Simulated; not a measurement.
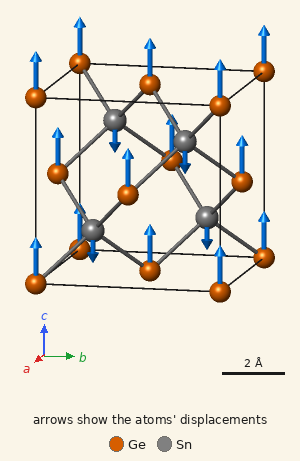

The lowest optical mode of solid SnGe (a generated structure) at a fixed volume, space group F-43m (No. 216), at the zone centre. The blue arrows give the relative displacements of the atoms. Style: ball-and-stick. Shown: the conventional cell (4 times the calculation's cell), slightly off an axis. Lengths and directions refer to the drawn axes.

Method: DFT PBEsol, scalar-relativistic, plane waves, PAW.

The input:
```yaml
crystal:
  lattice:
    - [0.0, 3.101, 3.101]
    - [3.101, 0.0, 3.101]
    - [3.101, 3.101, 0.0]
  atoms:
    - { symbol: Ge, position: [0.0, 0.0, 0.0] }
    - { symbol: Sn, position: [0.25, 0.25, 0.25] }
basis:
  ecutwfc: 420
kpoints:
  mp_grid: { grid: [12, 12, 12] }
hamiltonian:
  xc: pbesol
scf:
  occupations: { method: fermi_dirac, width: 0.15 }
output:
  eigenvalues: true
phonons:
  method: dfpt
  eigenvectors: true
```

Command:
```bash
dft run input.yaml --threads 1 --pin off --max-ram 1228MiB --backend cpu --events-out ev --progress --plain --runs-dir out
```

The frequencies depend somewhat on the k-mesh and the smearing.

### Is the structure stable against all modes at this point?

Yes: this softest mode has a real frequency, and so have all others here. That speaks for this wave vector alone: the rest of the zone isn't judged here. This is the T₂ mode (triply degenerate; one member of the set is drawn) at 214 cm⁻¹, the only optical level, infrared- and Raman-active by symmetry. The Ge sublattice moves against the Sn sublattice, along c; the kinetic energy is shared as Ge 62 %, Sn 38 %. In this calculation the crystal has no gap, so free carriers would screen its infrared response.

Timing: the PBEsol phonon run behind this needed 1.8 min on one thread (processor not recorded). The program was a development build.
